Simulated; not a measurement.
# Dielectric response of KF (110) films

How well do thin rocksalt KF (110) films screen a perpendicular field?

Method: plane-wave DFT, PBE, built-in PAW (set soft_1); PAW set soft_1, in the first sound run; inputs show where later runs differ.

### 1. The starting structure

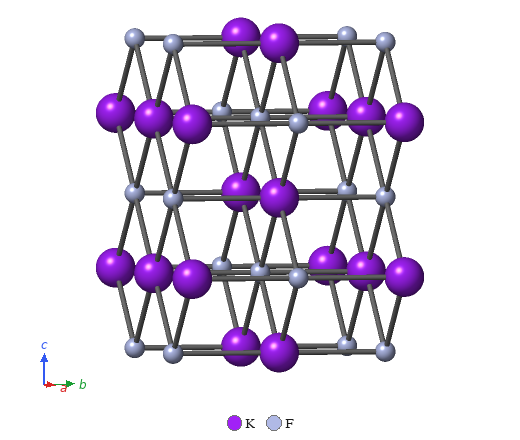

Start, viewed from the side, with the c axis up; potassium purple, fluorine light blue. 2×1×1 cells are drawn. Some periodic images of atoms are drawn too.

The cell holds 10 atoms: 5 K and 5 F. Cell: a = 3.783 Å, b = 5.350 Å, c = 25.566 Å, α = 90.0°, β = 90.0°, γ = 90.0°. It derives from KF (rocksalt KF). Vacuum lies along c.

### 2. Relaxing the film, 10 atoms, units 5

The structure is relaxed first, because levels and dipoles at a surface follow the positions of the outer atoms.

The input, input.yaml:

```yaml
crystal:
  lattice:
    - [3.78302128, 0.0, 0.0]
    - [0.0, 5.35, 0.0]
    - [0.0, 0.0, 25.5660425587]
  atoms:
    - { symbol: K, position: [0.5, 0.5, 0.3520294539] }
    - { symbol: F, position: [0.5, 0.0, 0.3520294539] }
    - { symbol: K, position: [0.0, 0.0, 0.4260147269] }
    - { symbol: F, position: [0.0, 0.5, 0.4260147269] }
    - { symbol: K, position: [0.5, 0.5, 0.5] }
    - { symbol: F, position: [0.5, 0.0, 0.5] }
    - { symbol: K, position: [0.0, 0.0, 0.5739852731] }
    - { symbol: F, position: [0.0, 0.5, 0.5739852731] }
    - { symbol: K, position: [0.5, 0.5, 0.6479705461] }
    - { symbol: F, position: [0.5, 0.0, 0.6479705461] }
kpoints:
  mp_grid: { grid: [8, 6, 1] }
hamiltonian:
  xc: pbe
  pseudopotentials: { kind: paw, paw: { folder: soft_1 } }
scf:
  occupations: { method: fixed }
  convergence: { dr2_threshold: 1.0e-09 }
efield:
  axis: 3
  dipole_correction: true
  ramp_position: 0.97
  ramp_width: 0.06
relax:
  f_tol: 0.003
  max_steps: 100
output:
  write_potential: true
  write_density: true
  volumetric_format: npy
```

On the command line:

```console
> dft run input.yaml --threads 4 --pin off --max-ram 8192MiB --backend cpu --events-out ev --progress --plain --runs-dir out
```

Numbers of over 12 decimals in the logs are rounded to 6 here.

The program printed:

```text
Engine: dft, aarch64-unknown-linux-gnu
Pseudopotentials: kind: paw
Pseudopotential: K, paw, valence charge 9, recommended cutoff 420 eV (normal), soft_1/K.paw
Pseudopotential: F, paw, valence charge 7, recommended cutoff 420 eV (normal), soft_1/F.paw
Functional definition: PBE
  parameter kappa = 0.804
  parameter beta = 0.066725
  exchange = pbe_x(kappa = kappa, mu = beta*pi^2/3)
  correlation = pbe_c(beta = beta)
Crystal: 10 atoms, lattice volume = 517.435 Å³
Basis set: ecut = 420 eV, 10061 PW (Γ), exchange–correlation on 54×72×360 points (8 copies of the dense FFT grid, shifted against one another)
Bands: 50, of which v1, the nominal top of the filled ones, is band 40 counted from 1 (39 counted from 0)
Symmetry: 4 space group operations
k-points: 20 of 48
Non-local potential: K, projectors of the file, l = 0: 3, l = 1: 2, l = 2: 2
Non-local potential: F, projectors of the file, l = 0: 2, l = 1: 2, l = 2: 1
PAW form: soft (Blöchl's): semilocal exchange-correlation on the pseudo side does not see the compensation charge
PAW one-centre angular grid: K, 110 points (default); XC on 64 Gauss nodes
PAW one-centre angular grid: F, 110 points (default); XC on 64 Gauss nodes
Initial density: superposition of atomic densities (neutral atoms: chi_scale 0, normalization atom)
Initial wavefunctions: pseudopotential atomic-orbital guess
Functional: x = pbe(κ = 0.804, μ = 0.219515), c = pbe(β = 0.066725)
SCF iter   1: F=—  HF=-11750.947149 eV  |F-HF|=—  |Δ(HF+E_count)|=         —  Δρ=6.22e-2  dr2=2.32e1  ethr=3.10e-3  p=0.000 e·Å  D=3.72e-14 V/Å  ΔV_dip=-0.00 eV  dr2_dipole=1.41e-9  V_vac-E_F(+/−)=13.17/13.17 eV  ⟨swp⟩=6.6  Hψ=3743  notcnv=0  defer=148
efield: sawtooth ramp at fractional position 0.9700 (set: `efield.ramp_position`, or a place that a band, a saddle search or an elastic batch's reference lends), width 0.0600; the density the first Hamiltonian is built on has a dipole p = 0.000 e·Å; the dipole correction subtracts the counter field D = 3.72e-14 V/Å, which shifts the + side's vacuum level by -0.00 eV against the − side's; the planar-averaged density in the ramp window peaks in size at 4.1e-8 e/Å³
preconditioner: auto → Resta (q_TF=auto, 1.999 Å⁻¹)  ε∞=1.6  [insulator: Δε(μ)=8.284 eV  Ē_g=17.303 eV  n_scr=60 (ndim 8)  ℏωp=13.7 eV  f_vac=0.556  ε∞_Penn≈1.6  vacuum switching on, ρ_ref=2.2e-2 e/Å³]
SCF iter   2: F=—  HF=-11743.925521 eV  |F-HF|=—  |Δ(HF+E_count)|=    7.02e0  Δρ=4.00e-2  dr2=3.47e0  ethr=3.10e-3  p=-0.000 e·Å  D=-1.43e-5 V/Å  ΔV_dip=0.00 eV  dr2_dipole=1.25e-9  V_vac-E_F(+/−)=6.81/6.81 eV  ⟨swp⟩=3.9  Hψ=2446  notcnv=0  defer=138  κ⁻¹=1.0e0(r=1)
SCF iter   3: F=—  HF=-11743.103090 eV  |F-HF|=—  |Δ(HF+E_count)|=   8.22e-1  Δρ=8.34e-3  dr2=5.53e-1  ethr=3.10e-3  p=-0.000 e·Å  D=-5.60e-6 V/Å  ΔV_dip=0.00 eV  dr2_dipole=1.25e-9  V_vac-E_F(+/−)=7.07/7.07 eV  ⟨swp⟩=2.2  Hψ=1948  notcnv=0  defer=144
density mixer auto → msr1: gapped (density of states about μ 0.00 of a free-electron gas's, 60 screened modes)
SCF iter   4: F=—  HF=-11742.979835 eV  |F-HF|=—  |Δ(HF+E_count)|=   1.23e-1  Δρ=3.35e-3  dr2=4.99e-2  ethr=6.91e-4  p=0.000 e·Å  D=1.49e-5 V/Å  ΔV_dip=-0.00 eV  dr2_dipole=1.58e-9  V_vac-E_F(+/−)=5.27/5.27 eV  ⟨swp⟩=3.1  Hψ=1626  notcnv=0  defer=158
SCF iter   5: F=—  HF=-11742.969620 eV  |F-HF|=—  |Δ(HF+E_count)|=   1.02e-2  Δρ=1.03e-3  dr2=2.90e-3  ethr=6.24e-5  p=0.000 e·Å  D=3.07e-6 V/Å  ΔV_dip=-0.00 eV  dr2_dipole=3.17e-11  V_vac-E_F(+/−)=5.58/5.58 eV  ⟨swp⟩=3.9  Hψ=1683  notcnv=0  defer=160
SCF iter   6: F=—  HF=-11742.970087 eV  |F-HF|=—  |Δ(HF+E_count)|=   4.67e-4  Δρ=5.22e-4  dr2=1.02e-3  ethr=3.62e-6  p=-0.000 e·Å  D=-3.57e-7 V/Å  ΔV_dip=0.00 eV  dr2_dipole=3.38e-12  V_vac-E_F(+/−)=5.59/5.59 eV  ⟨swp⟩=3.3  Hψ=1743  notcnv=0  defer=160
SCF iter   7: F=—  HF=-11742.970172 eV  |F-HF|=—  |Δ(HF+E_count)|=   8.48e-5  Δρ=1.24e-4  dr2=8.00e-5  ethr=1.27e-6  p=0.000 e·Å  D=2.80e-7 V/Å  ΔV_dip=-0.00 eV  dr2_dipole=1.02e-12  V_vac-E_F(+/−)=5.54/5.54 eV  ⟨swp⟩=2.5  Hψ=1679  notcnv=0  defer=160
SCF iter   8: F=—  HF=-11742.970157 eV  |F-HF|=—  |Δ(HF+E_count)|=   1.46e-5  Δρ=1.38e-5  dr2=7.40e-7  ethr=1.00e-7  p=-0.000 e·Å  D=-1.43e-7 V/Å  ΔV_dip=0.00 eV  dr2_dipole=2.02e-13  V_vac-E_F(+/−)=5.56/5.56 eV  ⟨swp⟩=2.4  Hψ=1351  notcnv=0  defer=160
SCF iter   9: F=—  HF=-11742.969961 eV  |F-HF|=—  |Δ(HF+E_count)|=   1.96e-4  Δρ=8.33e-6  dr2=2.24e-7  ethr=9.26e-10  p=0.000 e·Å  D=2.35e-8 V/Å  ΔV_dip=-0.00 eV  dr2_dipole=4.22e-15  V_vac-E_F(+/−)=5.56/5.56 eV  ⟨swp⟩=2.0  Hψ=1670  notcnv=0  defer=155
SCF iter  10: F=—  HF=-11742.969961 eV  |F-HF|=—  |Δ(HF+E_count)|=   2.18e-8  Δρ=1.02e-6  dr2=4.38e-9  ethr=2.80e-10  p=0.000 e·Å  D=2.46e-8 V/Å  ΔV_dip=-0.00 eV  dr2_dipole=1.09e-14  V_vac-E_F(+/−)=5.56/5.56 eV  ⟨swp⟩=2.0  Hψ=1525  notcnv=0  defer=155
SCF iter  11: F=-11742.969961 eV  HF=-11742.969961 eV  |F-HF|=4.49e-10  |Δ(HF+E_count)|=   2.36e-9  Δρ=3.76e-7  dr2=3.93e-10  ethr=1.25e-12  p=-0.000 e·Å  D=-6.72e-9 V/Å  ΔV_dip=0.00 eV  dr2_dipole=6.54e-16  V_vac-E_F(+/−)=5.56/5.56 eV  ⟨swp⟩=6.3  Hψ=4884  notcnv=0
SCF 1 converged in 11 iterations: F = -11742.969961 eV  dr2 = 3.93e-10
  greatest PAW one-centre occupation: 0.988 electrons in one spin orbital (limit 2), on the K atom at site 2 (counted from 0), in its partial waves of l = 0
relax step   1: F+E_penalty+E_count = -11742.96996125 eV  Δ(F+E_penalty+E_count) = +0.000e0 eV  max|allowed force component| = 2.286e-1 eV/Å  Δτ_max = 0.0000 Å  (11 SCF iters, accepted)
Initial density: handed on by an earlier stage of this run
Initial wavefunctions: those handed on with the density
iter 1 solved again at ethr=1.61e-4 eV; its pass at ethr=3.10e-3 eV (dr2=1.29e-1 eV) is discarded
SCF iter   1: F=—  HF=-11743.065744 eV  |F-HF|=—  |Δ(HF+E_count)|=         —  Δρ=3.52e-3  dr2=1.29e-1  ethr=1.61e-4  p=-0.000 e·Å  D=-6.72e-9 V/Å  ΔV_dip=0.00 eV  dr2_dipole=5.62e-15  V_vac-E_F(+/−)=5.73/5.73 eV  ⟨swp⟩=1.1  Hψ=3215  notcnv=0  defer=139
efield: sawtooth ramp at fractional position 0.9700 (set: `efield.ramp_position`, or a place that a band, a saddle search or an elastic batch's reference lends), width 0.0600; the density the first Hamiltonian is built on has a dipole p = -0.000 e·Å; the dipole correction subtracts the counter field D = -6.72e-9 V/Å, which shifts the + side's vacuum level by +0.00 eV against the − side's; the planar-averaged density in the ramp window peaks in size at 8.6e-8 e/Å³
[...]
SCF iter   9: F=-11743.013236 eV  HF=-11743.013236 eV  |F-HF|=1.36e-10  |Δ(HF+E_count)|=  5.11e-10  Δρ=2.08e-7  dr2=8.52e-11  ethr=1.25e-12  p=0.000 e·Å  D=1.05e-7 V/Å  ΔV_dip=-0.00 eV  dr2_dipole=2.06e-16  V_vac-E_F(+/−)=5.62/5.62 eV  ⟨swp⟩=6.0  Hψ=4865  notcnv=0
SCF 3 converged in 9 iterations: F = -11743.013236 eV  dr2 = 8.52e-11
relax step   3: F+E_penalty+E_count = -11743.01323634 eV  Δ(F+E_penalty+E_count) = -4.073e-3 eV  max|allowed force component| = 5.716e-2 eV/Å  Δτ_max = 0.0374 Å  (9 SCF iters, accepted)
SCF iter   1: F=—  HF=-11743.014990 eV  |F-HF|=—  |Δ(HF+E_count)|=         —  Δρ=2.62e-4  dr2=1.12e-3  ethr=3.08e-5  p=0.000 e·Å  D=1.05e-7 V/Å  ΔV_dip=-0.00 eV  dr2_dipole=5.29e-14  V_vac-E_F(+/−)=5.62/5.62 eV  ⟨swp⟩=4.3  Hψ=1808  notcnv=0  defer=160
efield: sawtooth ramp at fractional position 0.9700 (set: `efield.ramp_position`, or a place that a band, a saddle search or an elastic batch's reference lends), width 0.0600; the density the first Hamiltonian is built on has a dipole p = 0.000 e·Å; the dipole correction subtracts the counter field D = 1.05e-7 V/Å, which shifts the + side's vacuum level by -0.00 eV against the − side's; the planar-averaged density in the ramp window peaks in size at 1.4e-7 e/Å³
preconditioner: auto → Resta (q_TF=auto, 1.999 Å⁻¹)  ε∞=1.8  [insulator: Δε(μ)=4.580 eV  Ē_g=14.894 eV  n_scr=60 (ndim 8)  ℏωp=13.7 eV  f_vac=0.613  ε∞_Penn≈1.8  vacuum switching on, ρ_ref=1.6e-2 e/Å³]
SCF iter   2: F=—  HF=-11743.014715 eV  |F-HF|=—  |Δ(HF+E_count)|=   2.75e-4  Δρ=1.13e-4  dr2=1.87e-4  ethr=1.40e-6  p=0.000 e·Å  D=3.82e-8 V/Å  ΔV_dip=-0.00 eV  dr2_dipole=1.09e-14  V_vac-E_F(+/−)=5.58/5.58 eV  ⟨swp⟩=2.2  Hψ=1345  notcnv=0  defer=160  κ⁻¹=1.0e0(r=1)
density mixer auto → broyden: gapped, where msr1 would fit the directions that read negative (density of states about μ 0.00 of a free-electron gas's, 60 screened modes)
SCF iter   3: F=—  HF=-11743.014691 eV  |F-HF|=—  |Δ(HF+E_count)|=   2.36e-5  Δρ=4.43e-5  dr2=9.42e-6  ethr=2.34e-7  p=-0.000 e·Å  D=-8.76e-9 V/Å  ΔV_dip=0.00 eV  dr2_dipole=3.31e-17  V_vac-E_F(+/−)=5.56/5.56 eV  ⟨swp⟩=2.9  Hψ=1622  notcnv=0  defer=160  κ⁻¹=5.7e-2(r=2)
SCF iter   4: F=—  HF=-11743.014692 eV  |F-HF|=—  |Δ(HF+E_count)|=   1.25e-6  Δρ=2.09e-5  dr2=1.65e-6  ethr=1.18e-8  p=-0.000 e·Å  D=-1.01e-8 V/Å  ΔV_dip=0.00 eV  dr2_dipole=1.27e-15  V_vac-E_F(+/−)=5.56/5.56 eV  ⟨swp⟩=2.0  Hψ=1583  notcnv=0  defer=152  κ⁻¹=8.4e-3(r=3)
SCF iter   5: F=—  HF=-11743.014498 eV  |F-HF|=—  |Δ(HF+E_count)|=   1.94e-4  Δρ=6.86e-6  dr2=1.36e-7  ethr=2.06e-9  p=0.000 e·Å  D=6.22e-10 V/Å  ΔV_dip=-0.00 eV  dr2_dipole=2.66e-15  V_vac-E_F(+/−)=5.55/5.55 eV  ⟨swp⟩=2.0  Hψ=1495  notcnv=0  defer=123  κ⁻¹=4.9e-4(r=4)
SCF iter   6: F=—  HF=-11743.014498 eV  |F-HF|=—  |Δ(HF+E_count)|=   3.10e-8  Δρ=1.71e-6  dr2=7.34e-9  ethr=1.70e-10  p=-0.000 e·Å  D=-1.79e-8 V/Å  ΔV_dip=0.00 eV  dr2_dipole=3.33e-15  V_vac-E_F(+/−)=5.55/5.55 eV  ⟨swp⟩=2.0  Hψ=1526  notcnv=0  defer=131  κ⁻¹=4.0e-5(r=5)
SCF iter   7: F=—  HF=-11743.014498 eV  |F-HF|=—  |Δ(HF+E_count)|=   1.67e-9  Δρ=7.74e-7  dr2=1.21e-9  ethr=1.25e-12  p=-0.000 e·Å  D=-4.83e-9 V/Å  ΔV_dip=0.00 eV  dr2_dipole=1.91e-15  V_vac-E_F(+/−)=5.55/5.55 eV  ⟨swp⟩=7.0  Hψ=5019  notcnv=0  κ⁻¹=5.2e-6(r=6)
SCF iter   8: F=-11743.014498 eV  HF=-11743.014498 eV  |F-HF|=8.73e-11  |Δ(HF+E_count)|=   1.09e-9  Δρ=1.58e-7  dr2=8.43e-11  ethr=1.25e-12  p=0.000 e·Å  D=1.18e-8 V/Å  ΔV_dip=-0.00 eV  dr2_dipole=4.52e-19  V_vac-E_F(+/−)=5.55/5.55 eV  ⟨swp⟩=6.7  Hψ=4886  notcnv=0
SCF 4 converged in 8 iterations: F = -11743.014498 eV  dr2 = 8.43e-11
relax step   4: F+E_penalty+E_count = -11743.01449783 eV  Δ(F+E_penalty+E_count) = -1.261e-3 eV  max|allowed force component| = 2.717e-3 eV/Å  Δτ_max = 0.0152 Å  (8 SCF iters, accepted)
NSCF: frozen V_eff on 20 k-points
the search or the solves at the SCF's close seem to have found levels that the self-consistency loop had missed (the run counts 1). By its estimate they hold under 1e-12 electrons; where the run keeps them, the occupations were computed again with them
WARN: The output density's exchange-correlation potential varies sharply where the density is thin. Do not read a vacuum level from v_tot or v_xc, or from such a field of the output density. On a cell that repeats whose density bears no net charge and no dipole along the vacuum's axis use v_es (v_loc + v_h of the components); under efield.dipole_correction with no amplitude use v_es + v_field, which holds any externa [...]
SCF converged after 8 iterations
Stability not checked: this state was not tested for a lower state beside it, because the mixer in use, unlike msr1, does not test its closes by its own steps (another_mixer; see scf.mixing.algorithm and scf.lower_state_search)
Free energy (F): -11743.014498 eV
Harris-Foulkes:  -11743.014498 eV  (|F-HF|=8.73e-11)
Internal energy: -11743.014498 eV  (E = F + TS)
E sigma→0 (E₀):  -11743.014498 eV
Fermi energy:    -2.743677 eV
Dipole field:    D = 0.000000 V/Å  (p = 0.000000 e·Å, saw-weighted, corrected)
Work function:   Φ+ = 5.5535 eV   Φ− = 5.5535 eV
Levels:          The Fermi level and band energies are counted from a zero that moves with the ramp; work functions are not
--- Per-component energies (eV) ---
  E_band       = -1015.198863
  E_kinetic    = 2267.529980
  E_local      = -54530.289394  (includes V_loc(G=0)·N_el)
  E_nonlocal   = 498.006442
  E_hartree    = 26293.728050
  E_xc         = -1068.461641
  E_vxc        = -1328.696636  (∫ρ·V_xc dr)
  E_paw        = -4933.764384  (= ΣΔE_a)
  E_vpaw       = -509.208609  (= ΣTr[D̂ρ^β])
  E_aug_tail   = 0.003470  (compensation charges beyond the density's cutoff)
  E_efield     = 0.000000  (sawtooth field / dipole correction)
  E_vefield    = -0.000000  (∫n·V_field dr)
  E_ewald      = 19730.232979
  E_smearing   = -0.000000  (= −TS)
  E_closure    = 0.000000  (closes the sum)
  Σ components = -11743.014498   (vs F -11743.014498, Δ=0.00e0)
--- Forces (eV/Å), atoms counted from 1 ---
  atom   1  K      0.00000000     0.00000000    -0.00000682
  atom   2  F      0.00000000     0.00000000     0.00034647
  atom   3  K      0.00000000     0.00000000    -0.00271728
  atom   4  F      0.00000000     0.00000000     0.00067784
  atom   5  K      0.00000000     0.00000000    -0.00000009
  atom   6  F      0.00000000     0.00000000     0.00000010
  atom   7  K      0.00000000     0.00000000     0.00271735
  atom   8  F      0.00000000     0.00000000    -0.00067776
  atom   9  K      0.00000000     0.00000000     0.00000652
  atom  10  F      0.00000000     0.00000000    -0.00034651
  max |Σ_I F_I| component: 1.78e-7 eV/Å
--- Band table (eV; the first three rows and the last of 20) ---
  k-point 0: bands = [... 36 lower, -2.9130, -2.9028, -2.7661, -2.7437, 1.8514, 1.9408, 2.9088, 3.4529, ... 6 higher]
  k-point 1: bands = [... 36 lower, -2.9923, -2.9069, -2.7718, -2.7494, 2.0099, 2.0859, 3.0680, 3.6175, ... 6 higher]
  k-point 2: bands = [... 36 lower, -2.9995, -2.9178, -2.7832, -2.7607, 2.4246, 2.4767, 3.5104, 3.9656, ... 6 higher]
  k-point 19: bands = [... 36 lower, -3.0469, -3.0064, -2.8906, -2.8846, 4.6393, 4.6418, 5.2867, 5.3647, ... 6 higher]
--- Relaxed structure (4 steps of the walk, 4 accepted, 0 SCFs on fresh bases) ---
  F+E_penalty+E_count = -11743.01449783 eV   max|allowed force component| = 2.717e-3 eV/Å
  atoms:
    - { symbol: K, position: [0.500000, 0.500000, 0.352028] }
    - { symbol: F, position: [0.500000, 0.0, 0.353447] }
    - { symbol: K, position: [0.0, 0.0, 0.423145] }
    - { symbol: F, position: [0.0, 0.500000, 0.422228] }
    - { symbol: K, position: [0.500000, 0.500000, 0.500000] }
    - { symbol: F, position: [0.500000, 0.0, 0.500000] }
    - { symbol: K, position: [0.0, 0.0, 0.576855] }
    - { symbol: F, position: [0.0, 0.500000, 0.577772] }
    - { symbol: K, position: [0.500000, 0.500000, 0.647972] }
    - { symbol: F, position: [0.500000, 0.0, 0.646553] }
```

Wall time 50 s (4 threads of Arm Neoverse V1, shared host); peak memory 1 GiB.

Relaxation path:

```tsv
step	energy less that of the first step (eV)	largest force component (eV/Å)
1	0.0000	0.2286
2	-0.0392	0.1175
3	-0.0433	0.0572
4	-0.0445	0.0027
```

The run keeps the 4 symmetry operations that it works with, so distortions that break them were not tested.

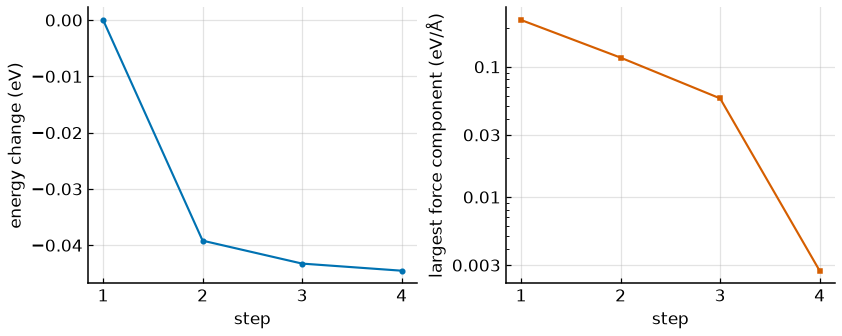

Energy and largest force along the relaxation.

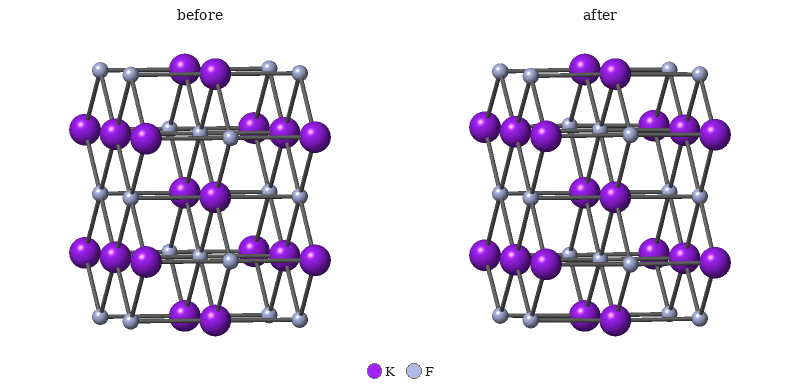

The structure before and after the relaxation, drawn at the same scale.

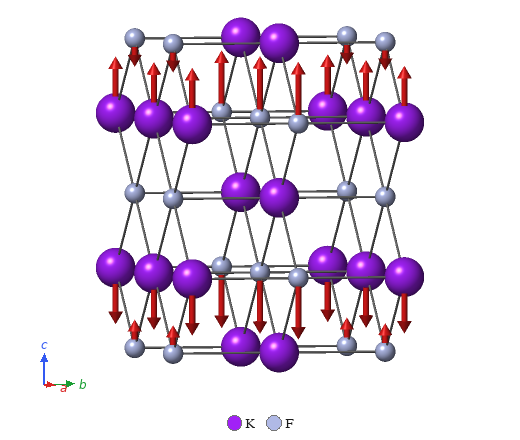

Displacements in the relaxation, exaggerated; the longest in the cell stands for 0.10 Å. 2×1×1 cells are drawn. Some periodic images of atoms are drawn too.

The atoms that moved most (Å):

```tsv
atom	dx	dy	dz	length
F8	0.000	0.000	0.097	0.097
F4	0.000	0.000	-0.097	0.097
K3	0.000	0.000	-0.073	0.073
K7	0.000	0.000	0.073	0.073
F10	0.000	0.000	-0.036	0.036
F2	0.000	0.000	0.036	0.036
```

This step gave:

| Quantity | Value |
| --- | --- |
| gap on the k-mesh | 4.595 eV |
| dipole along the normal | 3.23e-8 e·Å |
| ionisation energy, upper face | 5.554 eV |
| electron affinity, upper face | 0.9585 eV |

Running mean over 1.892 Å of the planar mean; the ramp of the sawtooth is left out. The electron's electrostatic potential energy less the highest filled level by z:

```tsv
z (Å)	electron's electrostatic potential energy less the highest filled level (eV)
3	5.55
4	5.55
5	5.55
6	5.55
7	5.47
8	3.43
9	0.817
10	0.342
11	0.757
12	0.993
13	0.749
14	0.999
15	0.617
16	0.448
17	1.38
18	4.90
19	5.53
20	5.55
21	5.55
22	5.55
```

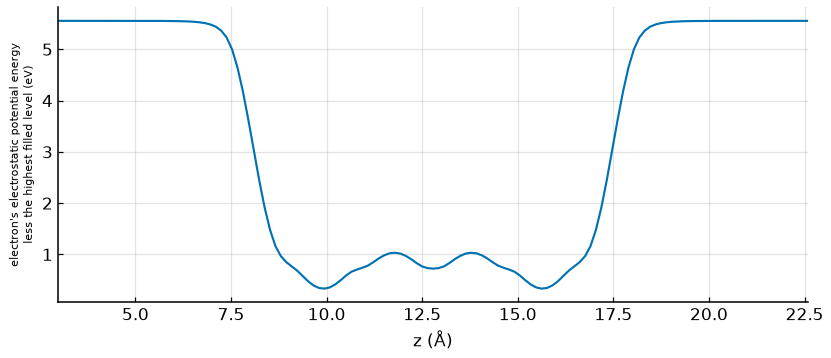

Electron's electrostatic potential energy less the highest filled level against z.

The relaxation took 4 steps and lowered the energy by 0.045 eV; the largest force on the free atoms ends at 0.0027 eV/Å.

The gap is 4.60 eV, with the valence edge 5.55 eV and the conduction edge 0.96 eV under the upper vacuum level.

[end of part 1 of 5]

[Logs are printed without paths, hosts, clocks, repeated set-up lines and the standing remarks that a program may print on its own settings, such as how far it seeks lower states.]

[Hosts, paths, dates, database ids (printed as entryN), source tags and the programs' standing remarks are cut or masked in the printed files.]

[Maps of the electrostatic potential energy from the program leave out the sawtooth potential of an applied field or a dipole correction, so their vacuum need not be flat; planar profiles and work functions include it.]
